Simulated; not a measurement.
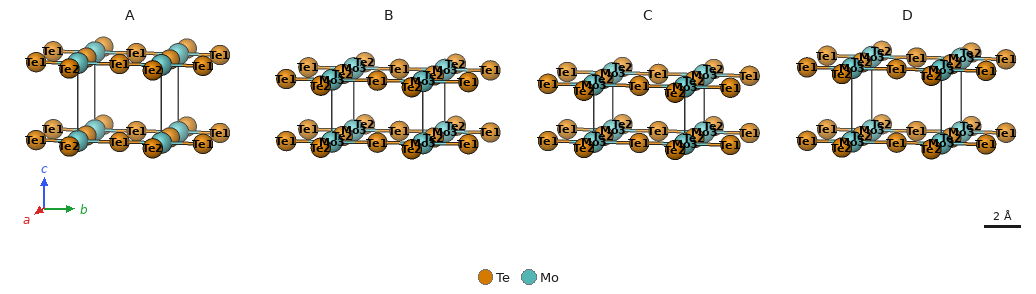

4 geometries from one relaxation of a crystal of Te₂Mo (a generated structure, set up in Cmmm) (coarse preliminary run), in shuffled order. The picture is a ball-and-stick view of the cell of the calculation, seen slightly off an axis.

All numbers below come from an electronic-structure code, DFT PBE, scalar-relativistic, plane waves, PAW. (plane-wave cutoff 420 eV; k-point mesh 4 × 4 × 4; occupations gaussian; smearing width 0.1 eV; no spin polarisation; cell and atoms relaxed; force threshold 0.04 eV/Å; at most 70 steps)

Question: Put them in the order of the run, from the start to the converged end.

Answer: A, D, B, C. They are steps 0, 2, 5, 9, at +611 meV per atom, +184 meV per atom, +50.3 meV per atom relative to the last. The atoms keep their places relative to the cell (all moves are under 0.005 Å). The volume changes by −12.6 %, with a = b 4.811 → 5.253 Å (+9.2 %), c 4.472 → 3.282 Å (−26.6 %), γ 91.9° → 92.8°. Some distances before and after: Te1–Te1 4.472 → 3.282 Å, Te1–Te2 3.459 → 3.805 Å, Te1–Mo3 2.405 → 2.627 Å. The space group stays Cmmm (No. 65). The energy falls by 611 meV per atom in 8 accepted moves (9 points after the start). All forces vanish by symmetry, so only the cell relaxes. The pressure goes from 15.42 to 0.04 GPa. At 1 point the geometry stayed and the basis and grid were re-selected for the new cell (energy shift of 0.3 meV per atom at most each time). Cost: 40 s on 1 thread of Arm Neoverse V1, with other jobs on the host, peak memory 0.38 GiB.

Limits of the set-up: without a dispersion correction the spacing of layers or molecules that only dispersion holds together is unreliable.
